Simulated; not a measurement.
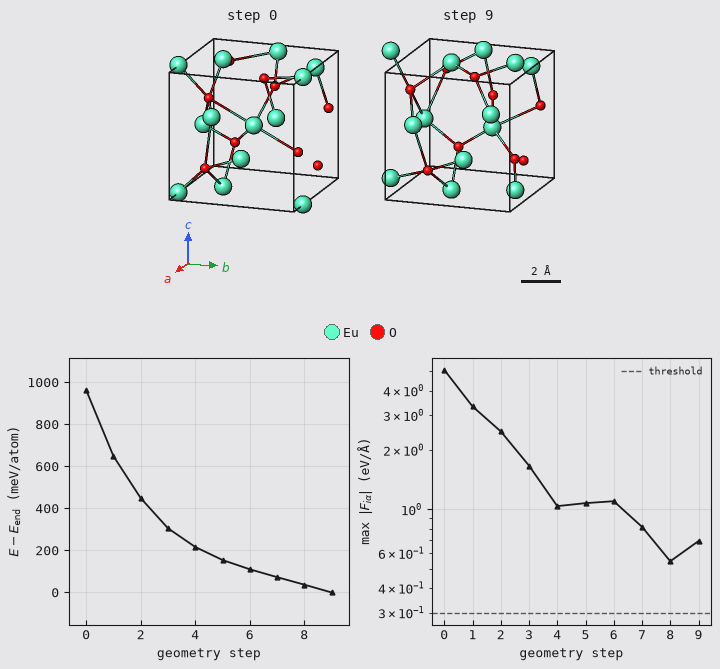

First and last geometry of a relaxation of an amorphous cell of composition EuO (coarse preliminary run), with the history of the run. Style: ball-and-stick. Shown: the cell of the calculation (origin shifted), slightly off an axis.

The calculation used DFT PBE, scalar-relativistic, plane waves, PAW. Set-up: plane-wave cutoff 420 eV; k-point mesh 1 × 1 × 1; occupations gaussian; smearing width 0.1 eV; collinear spin; atoms relaxed in a fixed cell; force threshold 0.3 eV/Å; at most 10 steps.

> Did the run converge, and what did it change?

The relaxation stopped without meeting its thresholds, so the last structure isn't shown to be converged. It used up its limit of 10 steps. The largest move is that of an Eu atom, 1.44 Å along [−3 2 −1]. Largest moves by element: Eu 1.44 Å, O 1.20 Å. The cell stays as it was. Near-neighbour distances that change, for instance: Eu–O 2.804 → 5.000 Å, Eu–Eu 3.285 → 5.233 Å, Eu–O 4.105 → 2.793 Å, Eu–O 3.398 → 2.247 Å. New bonds form, among them: Eu–O (3.29 → 2.44 Å), Eu–O (3.40 → 2.25 Å), Eu–O (3.41 → 2.38 Å), Eu–O (3.43 → 2.33 Å). Bonds break, among them: Eu–O (2.80 → 5.00 Å), Eu–O (2.99 → 3.98 Å). Bond angles that change, for instance: O–Eu–O 91.8° → 148.9°, O–Eu–O 173.2° → 128.4°, Eu–O–Eu 143.2° → 98.7°. Over 9 geometry steps the energy falls by 963 meV per atom. The largest force component goes from 5.1 to 0.69 eV/Å.

```json
{"step": "0", "E − E(0), meV/atom": "0.00", "largest force component, eV/Å": "5.0910"}
{"step": "1", "E − E(0), meV/atom": "-314.38", "largest force component, eV/Å": "3.3252"}
{"step": "2", "E − E(0), meV/atom": "-514.19", "largest force component, eV/Å": "2.4851"}
{"step": "3", "E − E(0), meV/atom": "-657.48", "largest force component, eV/Å": "1.6667"}
{"step": "4", "E − E(0), meV/atom": "-746.45", "largest force component, eV/Å": "1.0394"}
{"step": "5", "E − E(0), meV/atom": "-808.56", "largest force component, eV/Å": "1.0765"}
{"step": "6", "E − E(0), meV/atom": "-852.61", "largest force component, eV/Å": "1.1009"}
{"step": "7", "E − E(0), meV/atom": "-890.04", "largest force component, eV/Å": "0.8161"}
{"step": "8", "E − E(0), meV/atom": "-925.84", "largest force component, eV/Å": "0.5465"}
{"step": "9", "E − E(0), meV/atom": "-962.96", "largest force component, eV/Å": "0.6919"}
```

Limits of the set-up: the periodic images lie only 6.9 Å apart, so the values are limited by the cell's size; 4f states are treated without a Hubbard U.

Cost: the PBE relaxation behind this (18 atoms in its input) lasted 53 s of wall time on 8 threads of Arm Neoverse V2, with a peak memory of 0.65 GiB. Launch command: `dft run input.yaml --threads 8 --pin off --max-ram 14336MiB --backend cpu --events-out ev --progress --plain --runs-dir out`. The host was shared, and the program was a development build.
